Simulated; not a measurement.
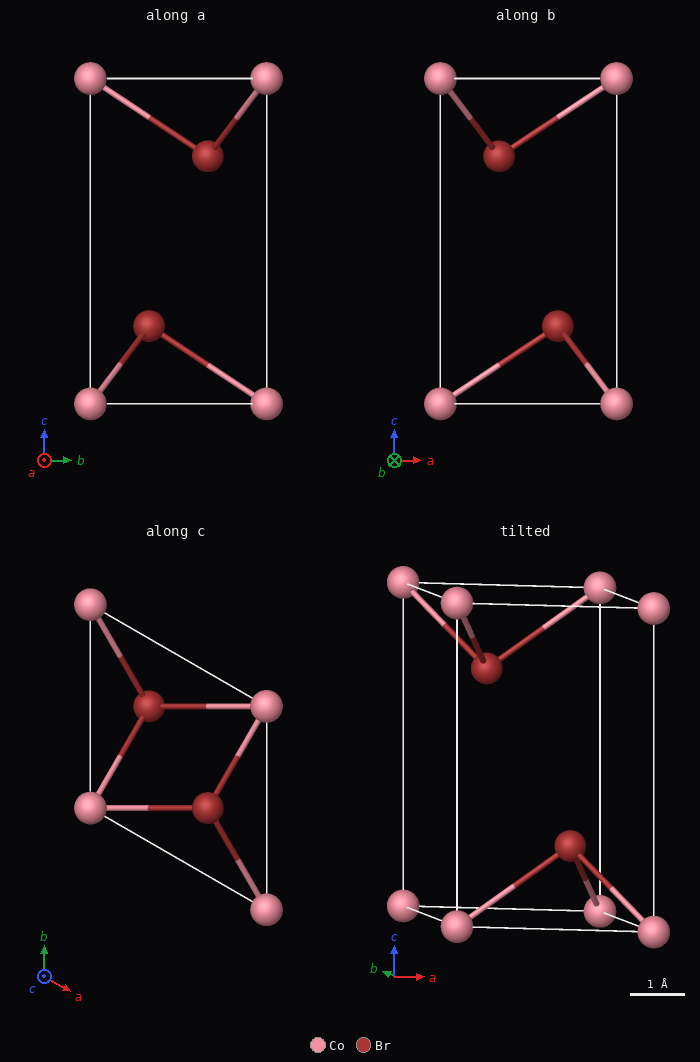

Ball-and-stick drawing of the structure, looking along the a axis, along the b axis, along the c axis and slightly off an axis. The box is the conventional unit cell; atoms on or close to its faces, edges and corners are drawn wherever they repeat.

Lattice parameters: a = 3.821 Å, b = 3.821 Å, c = 6.113 Å, α = 90.00°, β = 90.00°, γ = 120.00°.

Q: Write down what is shown as a table of Wyckoff sites, with free fractional coordinates to two decimals.

A: Space group P-3m1 (No. 164).
| atom | site | x | y | z |
| --- | --- | --- | --- | --- |
| Co | 1a | 0.00 | 0.00 | 0.00 |
| Br | 2d | 0.6667 | 0.3333 | 0.24 |

About the cell: it is a generated cell, made by putting these elements into a known structure type (the compound may or may not exist in this form), and it is unrelaxed. An electronic-structure calculation with the program was run on it.

At this level of theory the cell isn't at rest (stretched, at -8 GPa and force components up to 1.1 eV/Å), so its distances can differ from those at equilibrium, the more so the softer the solid.

Run time: the run behind this (3 atoms in its input) took 51 s of wall time on one thread (processor not recorded). The program was a development build.
